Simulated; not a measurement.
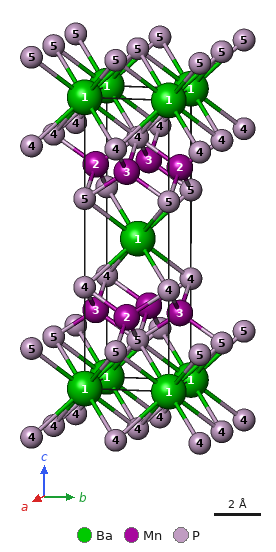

The starting point is solid BaMn$_{2}$P$_{2}$ (built on the ThCr2Si2 type). Style: ball-and-stick. Shown: the conventional cell (2 times the calculation's cell), slightly off an axis. Lengths and directions refer to the drawn axes.

Theory: DFT PBE, scalar-relativistic, plane waves, PAW. (plane-wave cutoff 420 eV; k-point mesh 10 × 10 × 10; occupations gaussian; smearing width 0.05 eV; collinear spin)

Change: The cell is strained by +0.5 % along [3 0 −1], −0.5 % along [3 0 1], none along the third axis (volume 0.0 %), the atoms keeping their fractional coordinates. No relaxation follows.

Input file:
```yaml
crystal:
  lattice:
    - [-1.9318103242, 1.8997024125, 6.4310808579]
    - [1.8675945008, -1.8997024125, 6.4120838337]
    - [1.9318103242, 1.8997024125, -6.4310808579]
  atoms:
    - { symbol: Ba, position: [0.0, 0.0, 0.0] }
    - { symbol: Mn, position: [0.75, 0.25, 0.5], spin: 1.64 }
    - { symbol: Mn, position: [0.25, 0.75, 0.5], spin: 1.64 }
    - { symbol: P, position: [0.3477431366, 0.3477431366, 0.0] }
    - { symbol: P, position: [0.6522568634, 0.6522568634, 0.0] }
basis:
  ecutwfc: 420
  ecutrho_ratio: 4
kpoints:
  mp_grid: { grid: [10, 10, 10] }
hamiltonian:
  xc: pbe
scf:
  occupations: { method: gaussian, width: 0.05 }
output:
  forces: true
  stress: true
  eigenvalues: true
  populations: true
magnetization:
  spin_polarized: true
```

Run as
```bash
dft run input.yaml --threads 4 --pin off --max-ram 7168MiB --backend cpu --events-out ev --progress --plain --runs-dir out
```

What does the calculation give for the changed structure?

Answer. The energy changes by less than 1 meV per atom. The pressure goes from 0.0 to 0.0 GPa. The principal stresses (compression positive) are 0.8 GPa along [3 0 1], −0.7 GPa along [3 0 −1], none along the third axis. The largest forces, 0.096 eV/Å, act on Mn2 and Mn3; on Mn2 it points along +a. The absolute magnetisation stays at 3.59 μB per cell. It is metallic before and after. Some distances before and after: Ba–P 3.323 → 3.312 to 3.334 Å, Mn–P 2.277 → 2.267 to 2.287 Å. The space group (tolerance 0.01 Å) goes from I4/mmm (No. 139) to C2/m (No. 12).

Wall times with 5 atoms in the input: PBE single point, 52 s; PBE cell relaxation, 4.9 min. They ran on 4 threads of Arm Neoverse V1. This isn't a like-for-like benchmark. The hosts were shared, so the times are rough. The program was a development build.
